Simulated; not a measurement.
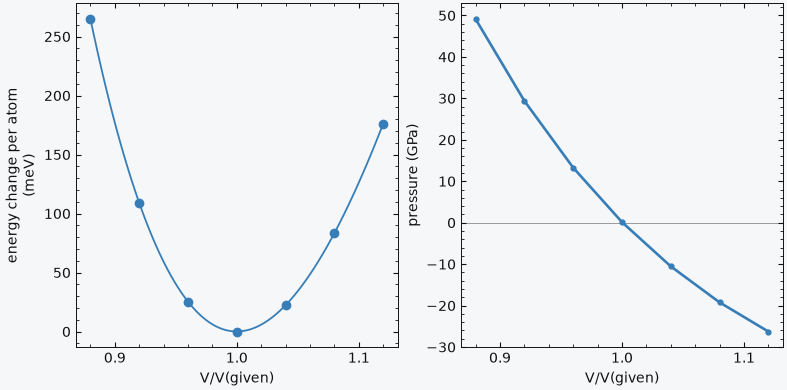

The plot gives the computed energy change per atom and pressure against V/V(given) for W, space group P6/mmm (No. 191).

Starting cell:
```yaml
crystal:
  lattice:
    - [4.64159, 0.00000, 0.00000]
    - [-2.32080, 4.01974, 0.00000]
    - [0.00000, 0.00000, 2.58334]
  atoms:
    - { symbol: W, position: [0.00000, 0.00000, 0.00000] }
    - { symbol: W, position: [0.33333, 0.66667, 0.50000] }
    - { symbol: W, position: [0.66667, 0.33333, 0.50000] }
```

Computed with an electronic-structure code: plane-wave DFT, scalar-relativistic PAW made under PBE with cores redone for the functional, no dispersion; the given relaxed cell is scaled uniformly, energy at zero smearing counts from the unscaled cell, pressure at the given Fermi-Dirac smearing is positive in compression. Level: PBEsol, no spin polarisation.

```
       setting   value
   wave cutoff  420 eV
smearing width  0.1 eV
        k mesh  9×9×14
```

V(given) is 16.07 Å³/atom.

What equilibrium volume and bulk modulus follow from the curve?

Answer. A third-order Birch–Murnaghan fit gives V0 = 16.06 Å³/atom, B0 = 296 GPa and B′ = 4.1.

Read off the course of the pressure.

Answer. It falls from 49.13 GPa at V/V(given) 0.88 to −26.27 GPa at 1.12, and changes sign near 1.00.

Timing: 7 timed runs behind this (PBEsol equation of state; inputs of 3 atoms) needed 2 to 3.8 s of wall time each (median 2.8 s), on 2 threads of Intel Xeon Platinum 8488C (Sapphire Rapids). The hosts were shared, so the times are rough. The program was a development build.
